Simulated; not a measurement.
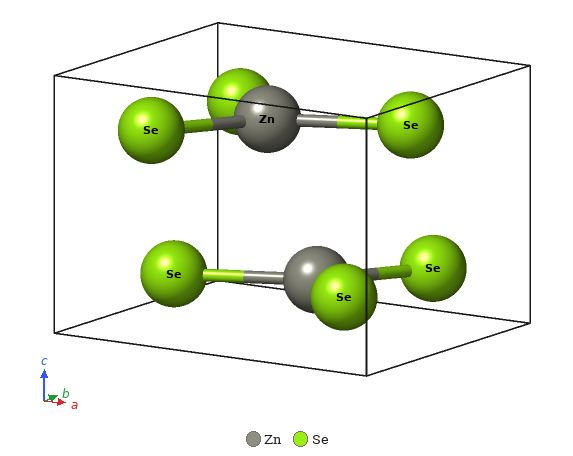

Crystal structure, ball-and-stick style, seen slightly off an axis. One conventional unit cell is framed, with atoms on its boundary repeated. Finite groups of bonded atoms are drawn whole. Cell: a = 7.67 Å, b = 7.67 Å, c = 4.12 Å, α = 90.00°, β = 90.00°, γ = 120.00°.

Its origin is a random cell made by a generator, so it need not be a real form of the compound. Earlier steps of the study may have refined or changed the cell and positions. It was run through an electronic-structure code as a DFT input.

**Caption:**

The formula is ZnSe$_{3}$. Its lattice is primitive hexagonal, its space group P6_3/mmc (No. 194). Content of the cell: 2 Zn, 6 Se (Z = 2). Around each Zn lie three Se in a trigonal planar arrangement at about 2.4 Å. Se bonds to one Zn at about 2.4 Å. The bonds build separate ZnSe3 groups.

Level of theory and settings: unnamed code, DFT PBE, scalar-relativistic, plane waves, PAW, wavefunction cutoff 420 eV, k-point mesh 6×6×10, Gaussian smearing of 0.1 eV, no spin polarisation.

**Predict the gap.**

No gap: in this calculation bands cross the Fermi level.

**Give the Bader charge of each element.**

Zn +0.63 e; Se -0.21 e.

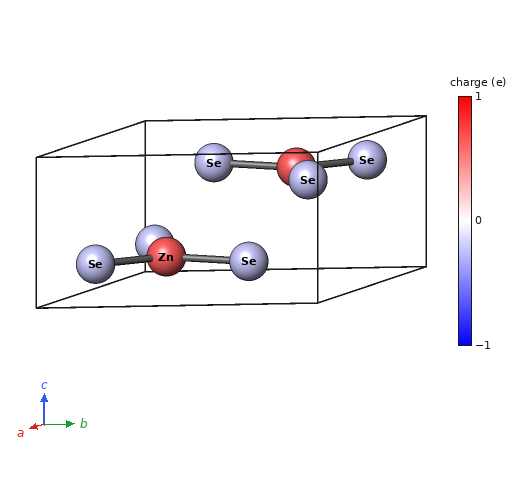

The atoms coloured by those charges. The run's cell of 8 atoms is drawn.

**Has the structure come to rest?**

Yes. All forces vanish to within 0.01 eV/Å. The pressure is 0.0 GPa, close to zero.

Cost: the PBE single point behind this (8 atoms in its input) took 3 min of wall time on one thread of Intel Xeon Platinum 8488C (Sapphire Rapids), with a peak memory of 1.4 GiB. The command was `dft run input.yaml --threads 1 --pin off --max-ram 2560MiB --backend cpu --events-out ev --progress --plain --runs-dir out`. The host was shared, so the time is rough. The program was a development build.
